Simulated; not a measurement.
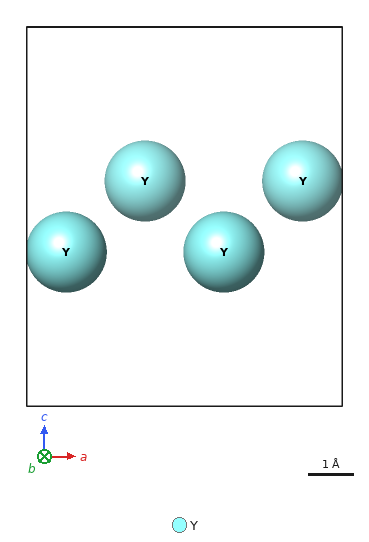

Fig. 1: The starting structure (spheres-only view of the 2 × 1 repeat of the cell, with the vacuum cut short, along the b axis). An atom can appear more than once, as a periodic image.

Geometry relaxation of Y

System: Y (slab, 2 atoms in the cell).
Method: DFT, revPBE, all-electron LAPW, no spin polarisation.

## The input
```yaml
crystal:
  lattice:
    - [3.5795110393, 0.0, 0.0]
    - [0.0, 5.0621930585, 0.0]
    - [0.0, 0.0, 17.7898]
  atoms:
    - { symbol: "Y", position: [0.25, 0.25, 0.4546472079] }
    - { symbol: "Y", position: [0.75, 0.75, 0.5453527921] }
kpoints:
  mp_grid: { grid: [9, 7, 1] }
scf:
  occupations: { method: fermi_dirac, width: 0.05 }
hamiltonian:
  xc: revpbe
  pseudopotentials: { kind: all_electron, lapw: { basis_error: 0.001 } }
output:
  forces: true
  stress: true
  eigenvalues: true
relax:
  f_tol: 0.01
  max_steps: 12
efield:
  axis: 3
  amplitude: 0
  dipole_correction: true
```

Hardware: 1 thread of Arm Neoverse V2, 24 GiB of memory available, shared host.

Command:
```bash
dft run input.yaml --threads 1 --pin off --max-ram 3584MiB --backend cpu --events-out ev --progress --plain --runs-dir out
```

## Output
```
The last accepted step is kept in [file] (removed where the run ends without a failure and the disk answers)
LAPW: plane waves up to 5.973 Å⁻¹, error target 1.0e-3 eV per atom; small_component_spin mean_spin; Y in spheres of 1.695 Å, 21 of its electrons in bands, Dirac shells [] (how accurate: hamiltonian.pseudopotentials.lapw.basis_error, Limitations)
Engine: dft, aarch64-unknown-linux-gnu
Pseudopotentials: kind: all_electron
Pseudopotential: Y, LAPW, valence charge 21, lapw/all_electron/scalar/gaussian/Y, Koelling and Harmon's equation, gaussian nucleus
Functional definition: revPBE
  parameter kappa = 1.245
  parameter beta = 0.06672455060314922
  exchange = pbe_x(kappa = kappa, mu = beta*pi^2/3)
  correlation = pbe_c(beta = beta)
Crystal: 2 atoms, lattice volume = 322.354 Å³
Basis set: ecut = 135.93199593220933 eV, 1159 PW (Γ), exchange–correlation at level 2
Bands: 26, of which v1, the nominal top of the filled ones, is band 21 counted from 1 (20 counted from 0)
Symmetry: 4 space group operations
k-points: 20 of 63
Non-local potential: Y, projectors of the file, none
Initial density: superposition of atomic densities (neutral atoms: chi_scale 0, normalization atom)
Initial wavefunctions: plane waves of lowest kinetic energy (no species holds an atomic orbital)
Functional: x = revpbe(κ = 1.245, μ = 0.2195149727645171), c = pbe(β = 0.06672455060314922)
iter 1 solved again at ethr=1.03e-2 eV; its pass at ethr=1.00e-1 eV (dr2=4.32e0 eV) is discarded
SCF iter   1: F=—  HF=-184246.990182 eV  |F-HF|=—  |Δ(HF+E_count)|=         —  Δρ=1.43e-2  dr2=4.32e0  ethr=1.03e-2  p=0.000 e·Å  D=5.55e-15 V/Å  ΔV_dip=-0.00 eV  dr2_dipole=2.40e-24  V_vac-E_F(+/−)=5.38/5.38 eV  ⟨swp⟩=2.0  Hψ=3292  notcnv=0
efield: sawtooth ramp at fractional position 0.9500 (placed from the atoms, in the widest stretch of the axis that holds none; the zero of the levels goes with the place), width 0.1000; the density the first Hamiltonian is built on has a dipole p = 0.000 e·Å; the dipole correction subtracts the counter field D = 1.57e-14 V/Å, which shifts the + side's vacuum level by -0.00 eV against the − side's; the planar-averaged density in the ramp window peaks in size at 2.6e-6 e/Å³
preconditioner: auto → LDOS  [metal: Δε(μ)=0.028 eV  Ē_g=2.375 eV  σ=0.050 eV  W_gap=0.14  n_scr=38 (ndim 8)  ℏωp=5.1 eV  f_vac=0.647  D(μ)=5.06/eV (n_scr^D=22)  β→1.0]
SCF iter   2: F=—  HF=-184245.749424 eV  |F-HF|=—  |Δ(HF+E_count)|=    1.24e0  Δρ=8.93e-3  dr2=8.37e-1  ethr=1.03e-2  p=0.000 e·Å  D=6.28e-10 V/Å  ΔV_dip=-0.00 eV  dr2_dipole=1.10e-16  V_vac-E_F(+/−)=2.47/2.47 eV  ⟨swp⟩=3.5  Hψ=1693  notcnv=0
SCF iter   3: F=—  HF=-184245.897826 eV  |F-HF|=—  |Δ(HF+E_count)|=   1.48e-1  Δρ=2.78e-3  dr2=1.84e-1  ethr=1.99e-3  p=-0.000 e·Å  D=-6.25e-8 V/Å  ΔV_dip=0.00 eV  dr2_dipole=2.62e-12  V_vac-E_F(+/−)=3.35/3.35 eV  ⟨swp⟩=3.1  Hψ=1858  notcnv=0
iter 4 solved again at ethr=2.07e-5 eV; its pass at ethr=4.38e-4 eV (dr2=8.69e-3 eV) is discarded
SCF iter   4: F=—  HF=-184245.867843 eV  |F-HF|=—  |Δ(HF+E_count)|=         —  Δρ=8.56e-4  dr2=8.62e-3  ethr=2.07e-5  p=0.000 e·Å  D=9.82e-8 V/Å  ΔV_dip=-0.00 eV  dr2_dipole=5.43e-13  V_vac-E_F(+/−)=2.99/2.99 eV  ⟨swp⟩=2.2  Hψ=2844  notcnv=0
the basis was enlarged: its passes take 440.4 KiB over the memory plan, 1 of 1 planned eigensolver slots
SCF iter   5: F=—  HF=-184245.869063 eV  |F-HF|=—  |Δ(HF+E_count)|=   1.22e-3  Δρ=2.16e-4  dr2=3.29e-4  ethr=2.05e-5  p=-0.000 e·Å  D=-4.86e-8 V/Å  ΔV_dip=0.00 eV  dr2_dipole=8.97e-13  V_vac-E_F(+/−)=2.83/2.83 eV  ⟨swp⟩=3.0  Hψ=1803  notcnv=0
SCF iter   6: F=—  HF=-184245.869326 eV  |F-HF|=—  |Δ(HF+E_count)|=   2.63e-4  Δρ=6.23e-5  dr2=2.94e-5  ethr=7.85e-7  p=-0.000 e·Å  D=-2.75e-8 V/Å  ΔV_dip=0.00 eV  dr2_dipole=1.39e-12  V_vac-E_F(+/−)=2.84/2.84 eV  ⟨swp⟩=3.1  Hψ=1735  notcnv=0
SCF iter   7: F=—  HF=-184245.869357 eV  |F-HF|=—  |Δ(HF+E_count)|=   3.08e-5  Δρ=2.78e-5  dr2=1.98e-5  ethr=6.99e-8  p=-0.000 e·Å  D=-7.29e-8 V/Å  ΔV_dip=0.00 eV  dr2_dipole=7.48e-13  V_vac-E_F(+/−)=2.84/2.84 eV  ⟨swp⟩=3.2  Hψ=1736  notcnv=0
SCF iter   8: F=-184245.869360 eV  HF=-184245.869359 eV  |F-HF|=9.39e-7  |Δ(HF+E_count)|=   2.54e-6  Δρ=1.06e-5  dr2=1.31e-6  ethr=4.71e-8  p=0.000 e·Å  D=8.97e-9 V/Å  ΔV_dip=-0.00 eV  dr2_dipole=3.57e-13  V_vac-E_F(+/−)=2.83/2.83 eV  ⟨swp⟩=3.0  Hψ=1733  notcnv=0
SCF 1 converged in 8 iterations: F = -184245.869360 eV  dr2 = 1.31e-6
relax step   1: F+E_penalty+E_count = -184245.86936003 eV  Δ(F+E_penalty+E_count) = +0.000e0 eV  max|allowed force component| = 7.957e-2 eV/Å  Δτ_max = 0.0000 Å  (8 SCF iters, dr2 threshold 2.50e-6 eV, accepted)
Initial density: handed on by an earlier stage of this run
Initial wavefunctions: those handed on with the density
iter 1 solved again at ethr=2.15e-6 eV; its pass at ethr=1.00e-1 eV (dr2=9.03e-4 eV) is discarded
SCF iter   1: F=—  HF=-184245.871548 eV  |F-HF|=—  |Δ(HF+E_count)|=         —  Δρ=3.71e-4  dr2=1.17e-3  ethr=2.15e-6  p=0.000 e·Å  D=9.58e-9 V/Å  ΔV_dip=-0.00 eV  dr2_dipole=3.45e-13  V_vac-E_F(+/−)=2.81/2.81 eV  ⟨swp⟩=4.2  Hψ=2846  notcnv=0
efield: sawtooth ramp at fractional position 0.9500 (handed on by an earlier solve), width 0.1000; the density the first Hamiltonian is built on has a dipole p = 0.000 e·Å; the dipole correction subtracts the counter field D = 9.56e-9 V/Å, which shifts the + side's vacuum level by -0.00 eV against the − side's; the planar-averaged density in the ramp window peaks in size at 1.8e-6 e/Å³
preconditioner: auto → LDOS  [metal: Δε(μ)=0.033 eV  Ē_g=1.991 eV  σ=0.050 eV  W_gap=0.16  n_scr=38 (ndim 8)  ℏωp=5.1 eV  f_vac=0.666  D(μ)=5.04/eV (n_scr^D=22)  β→1.0]
SCF iter   2: F=—  HF=-184245.871552 eV  |F-HF|=—  |Δ(HF+E_count)|=   3.03e-6  Δρ=1.32e-4  dr2=1.80e-4  ethr=2.15e-6  p=-0.000 e·Å  D=-2.62e-8 V/Å  ΔV_dip=0.00 eV  dr2_dipole=3.93e-13  V_vac-E_F(+/−)=2.82/2.82 eV  ⟨swp⟩=3.0  Hψ=1734  notcnv=0
SCF iter   3: F=—  HF=-184245.871602 eV  |F-HF|=—  |Δ(HF+E_count)|=   5.04e-5  Δρ=6.12e-5  dr2=3.41e-5  ethr=4.28e-7  p=0.000 e·Å  D=5.68e-9 V/Å  ΔV_dip=-0.00 eV  dr2_dipole=1.17e-13  V_vac-E_F(+/−)=2.81/2.81 eV  ⟨swp⟩=3.0  Hψ=1734  notcnv=0
iter 4 solved again at ethr=7.46e-9 eV; its pass at ethr=8.12e-8 eV (dr2=3.13e-6 eV) is discarded
SCF iter   4: F=—  HF=-184245.871606 eV  |F-HF|=—  |Δ(HF+E_count)|=   3.65e-6  Δρ=2.24e-5  dr2=3.13e-6  ethr=7.46e-9  p=-0.000 e·Å  D=-2.49e-9 V/Å  ΔV_dip=0.00 eV  dr2_dipole=8.44e-16  V_vac-E_F(+/−)=2.81/2.81 eV  ⟨swp⟩=2.0  Hψ=2819  notcnv=0
SCF iter   5: F=-184245.871609 eV  HF=-184245.871608 eV  |F-HF|=4.25e-7  |Δ(HF+E_count)|=   2.58e-6  Δρ=7.31e-6  dr2=3.28e-7  ethr=7.45e-9  p=0.000 e·Å  D=7.84e-10 V/Å  ΔV_dip=-0.00 eV  dr2_dipole=7.61e-16  V_vac-E_F(+/−)=2.81/2.81 eV  ⟨swp⟩=3.0  Hψ=1734  notcnv=0
SCF 2 converged in 5 iterations: F = -184245.871609 eV  dr2 = 3.28e-7
relax step   2: F+E_penalty+E_count = -184245.87160860 eV  Δ(F+E_penalty+E_count) = -2.249e-3 eV  max|allowed force component| = 6.171e-3 eV/Å  Δτ_max = 0.0262 Å  (5 SCF iters, dr2 threshold 3.96e-7 eV, accepted)
iter 1 solved again at ethr=7.82e-10 eV; its pass at ethr=1.00e-1 eV (dr2=3.28e-7 eV) is discarded
SCF iter   1: F=—  HF=-184245.871608 eV  |F-HF|=—  |Δ(HF+E_count)|=         —  Δρ=7.27e-6  dr2=3.28e-7  ethr=7.82e-10  p=0.000 e·Å  D=7.84e-10 V/Å  ΔV_dip=-0.00 eV  dr2_dipole=8.22e-16  V_vac-E_F(+/−)=2.81/2.81 eV  ⟨swp⟩=2.0  Hψ=2287  notcnv=0
efield: sawtooth ramp at fractional position 0.9500 (handed on by an earlier solve), width 0.1000; the density the first Hamiltonian is built on has a dipole p = 0.000 e·Å; the dipole correction subtracts the counter field D = 7.84e-10 V/Å, which shifts the + side's vacuum level by -0.00 eV against the − side's; the planar-averaged density in the ramp window peaks in size at 1.8e-6 e/Å³
preconditioner: auto → LDOS  [metal: Δε(μ)=0.031 eV  Ē_g=1.993 eV  σ=0.050 eV  W_gap=0.15  n_scr=38 (ndim 8)  ℏωp=5.1 eV  f_vac=0.667  D(μ)=5.10/eV (n_scr^D=22)  β→1.0]
SCF iter   2: F=-184245.871609 eV  HF=-184245.871609 eV  |F-HF|=5.78e-8  |Δ(HF+E_count)|=   4.68e-7  Δρ=3.36e-6  dr2=9.99e-8  ethr=7.81e-10  p=-0.000 e·Å  D=-9.59e-10 V/Å  ΔV_dip=0.00 eV  dr2_dipole=5.81e-16  V_vac-E_F(+/−)=2.81/2.81 eV  ⟨swp⟩=3.1  Hψ=1737  notcnv=0
SCF 3 converged in 2 iterations: F = -184245.871609 eV  dr2 = 9.99e-8
relax step   3: F+E_penalty+E_count = -184245.87160870 eV  Δ(F+E_penalty+E_count) = -1.020e-7 eV  max|allowed force component| = 6.110e-3 eV/Å  Δτ_max = 0.0000 Å  (2 SCF iters, accepted)
```

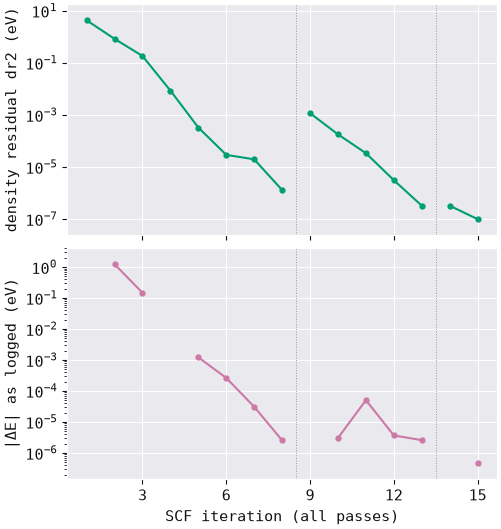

Fig. 2: Convergence of the self-consistent field: density residual dr2 and size of the energy change against the SCF iteration. The dotted lines part the SCF passes of the relaxation: geometry steps, rejected trials and re-solves on a re-selected basis. The passes take 8, 5 and 2 iterations.

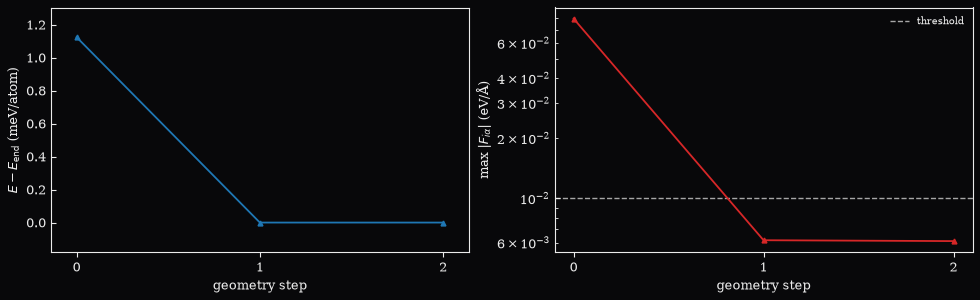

Fig. 3: Progress of the relaxation, step by step (the first geometry is step 0 here and step 1 in the log).

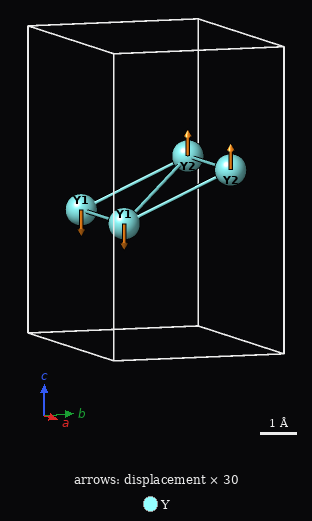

Fig. 4: The starting structure with the displacements as orange arrows, magnified 30 times (ball-and-stick view of the 2 × 1 repeat of the cell, with the vacuum cut short, seen slightly off an axis). The largest moves, 0.026 Å, are those of Y1 and Y2. The lattice vectors keep their values. Among the contacts that change: Y1–Y2 3.495 → 3.519 Å. After 2 geometry steps the energy has fallen by 1.1 meV per atom. Largest force component: 0.08 eV/Å at the start, 0.0061 eV/Å at the end. (Atoms are counted from 1 in the order of the input.)

```
SCF converged after 2 iterations
Free energy (F): -184245.871609 eV
Harris-Foulkes:  -184245.871609 eV  (|F-HF|=5.78e-8)
Internal energy: -184245.829042 eV  (E = F + TS)
E sigma→0 (E₀):  -184245.850325 eV
Entropy (-TS):   -0.042567 eV (-21.284 meV/atom)
Fermi energy:    0.100303 eV
Dipole field:    D = -0.000000 V/Å  (p = -0.000000 e·Å, saw-weighted, corrected)
Work function:   Φ+ = 2.8073 eV   Φ− = 2.8073 eV
Levels:          The Fermi level and band energies are counted from a zero that moves with the ramp; work functions are not
--- Per-component energies (eV) ---
  E_band       = -3387.457886
  E_kinetic    = 190004.617878
  E_xc         = -5975.887797
  E_efield     = 0.000000  (sawtooth field / dipole correction)
  E_electrostatic = -368274.559123  (all electrons and nuclei)
  E_smearing   = -0.042567  (= −TS)
  E_closure    = 0.000000  (closes the sum)
  E_atoms      = -184239.647278  (free atoms, spherical and without spin; not in F)
  Σ components = -184245.871609   (vs F -184245.871609, Δ=0.00e0)
  Basis errors (estimates in eV, not in F): energy 4.1e-4 per atom: plane waves 3.8e-4 (2.3e-4 summed), levels above the bands 2.1e-18, relativity 3.7e-8, radial functions 3.1e-5, core shells 3.2e-7; eigenvalues (radial functions only) 2.4e-7; not estimated: angular momenta, meshes, grids; target (lapw.basis_error) 1.0e-3; muffin-tin radii Y 1.695 Å
--- Forces (eV/Å), atoms counted from 1 ---
  atom   1  Y      0.00000000     0.00000000    -0.00610987
  atom   2  Y      0.00000000     0.00000000     0.00610989
  max |Σ_I F_I| component: 1.95e-8 eV/Å
--- Stress (GPa, compression-positive) ---
       -0.466336       0.000000       0.000000
        0.000000      -1.461801       0.000000
        0.000000       0.000000       0.005543
  P = ⅓ Tr σ = -0.6409 GPa (-6.409 kbar)
--- Band table (eV; the first three rows and the last of 20) ---
  k-point 0: bands = ["-146.4651", "-146.4651", "-146.4594", "-146.4594", "-146.4526", "-146.4526", "-146.4344", "-146.4344", "-146.4340", "-146.4340", "-43.3785", "-43.3279", "-23.5046", "-23.4111", "-23.4110", "-23.1570", "-23.1074", "-23.0403", "-3.3145", "-1.1881", "-0.5221", "0.7194", "0.8202", "0.9351", "1.5315", "1.8121"]
  k-point 1: bands = ["-146.4651", "-146.4651", "-146.4594", "-146.4594", "-146.4526", "-146.4526", "-146.4344", "-146.4344", "-146.4340", "-146.4340", "-43.3760", "-43.3304", "-23.5071", "-23.4598", "-23.3528", "-23.1512", "-23.1163", "-23.0461", "-3.1766", "-1.2308", "-0.4321", "0.6927", "0.7733", "1.0187", "1.4333", "1.9182"]
  k-point 2: bands = ["-146.4651", "-146.4651", "-146.4594", "-146.4594", "-146.4526", "-146.4526", "-146.4344", "-146.4344", "-146.4340", "-146.4340", "-43.3690", "-43.3374", "-23.5128", "-23.4941", "-23.2913", "-23.1418", "-23.1351", "-23.0623", "-2.7876", "-1.3739", "-0.2284", "0.3689", "0.9088", "1.1858", "1.4512", "1.8583"]
  k-point 19: bands = ["-146.4651", "-146.4651", "-146.4594", "-146.4594", "-146.4526", "-146.4526", "-146.4344", "-146.4344", "-146.4340", "-146.4340", "-43.3337", "-43.3317", "-23.4677", "-23.4557", "-23.4284", "-23.4113", "-23.1627", "-23.1554", "-0.6701", "-0.5518", "0.1843", "0.1881", "1.0125", "1.0220", "1.9806", "2.1884"]
--- Relaxed structure (3 steps of the walk, 3 accepted, 0 SCFs on fresh bases) ---
  F+E_penalty+E_count = -184245.87160870 eV   max|allowed force component| = 6.110e-3 eV/Å
  atoms:
    - { symbol: Y, position: [0.25, 0.25, 0.4531772212581918] }
    - { symbol: Y, position: [0.75, 0.75, 0.5468227787418082] }
```

## Trajectory as extended XYZ (Å, eV, eV/Å), 3 frames, from step=1 to step=3
```
2
Lattice="3.5795 0.0000 0.0000 0.0000 5.0622 0.0000 0.0000 0.0000 17.7898" Properties=species:S:1:pos:R:3:forces:R:3 step=1 energy=-184245.86936
Y     0.8949    1.2655    8.0881    0.0000   0.0000  -0.0796
Y     2.6846    3.7966    9.7017    0.0000   0.0000   0.0796
2
Lattice="3.5795 0.0000 0.0000 0.0000 5.0622 0.0000 0.0000 0.0000 17.7898" Properties=species:S:1:pos:R:3:forces:R:3 step=2 energy=-184245.87161
Y     0.8949    1.2655    8.0619    0.0000   0.0000  -0.0062
Y     2.6846    3.7966    9.7279    0.0000   0.0000   0.0062
2
Lattice="3.5795 0.0000 0.0000 0.0000 5.0622 0.0000 0.0000 0.0000 17.7898" Properties=species:S:1:pos:R:3:forces:R:3 step=3 energy=-184245.87161
Y     0.8949    1.2655    8.0619    0.0000   0.0000  -0.0061
Y     2.6846    3.7966    9.7279    0.0000   0.0000   0.0061
```

## Key numbers

| quantity | value |
| --- | --- |
| outcome | converged |
| electrons in bands | 42 |
| free energy | −184245.8716 eV |
| Fermi energy | 0.100 eV |
| final volume | 322.35 Å³ |
| largest force (length of the vector) at the end | 0.006 eV/Å |
| wall time | 44 s |
| peak memory | 0.33 GiB |

## Remarks

Settings noted for this run: hamiltonian.xc = "revpbe".
